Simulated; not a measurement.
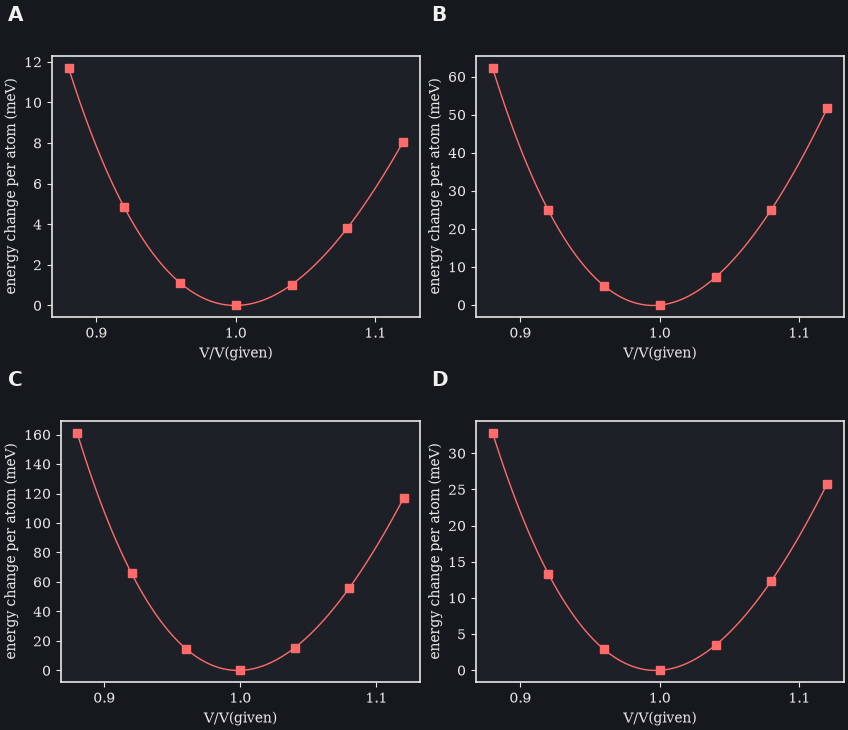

Each panel shows the energy change per atom against V/V(given) for one of these solids: Lu, P6_3/mmc (No. 194), 29.1 Å³/atom; Nb, P6_3/mmc (No. 194), 18.7 Å³/atom; Rb, Pm-3m (No. 221), 98.9 Å³/atom; Sr, Fm-3m (No. 225), 55.0 Å³/atom.

Method: plane-wave DFT, scalar-relativistic PAW made under PBE with cores redone for the functional, no dispersion; the given relaxed cell is scaled uniformly, energy at zero smearing counts from the unscaled cell, pressure at the given Fermi-Dirac smearing is positive in compression. Level: PBE, no spin polarisation.

Question: Which panel belongs to which solid?

Answer: A is Rb (energy change per atom from 0.00 meV to 11.71 meV, V0 98.89 Å³/atom, B0 2.16 GPa); B is Lu (energy change per atom from 0.00 meV to 62.35 meV, V0 28.93 Å³/atom, B0 43.3 GPa); C is Nb (energy change per atom from 0 meV to 161 meV, V0 18.66 Å³/atom, B0 162 GPa); D is Sr (energy change per atom from 0.00 meV to 32.85 meV, V0 54.87 Å³/atom, B0 11.7 GPa).

Timing: 28 timed runs behind this (PBE equation of state) needed 3.2 to 52 s of wall time each (median 7.9 s), on one thread (processor not recorded). The program was a development build.
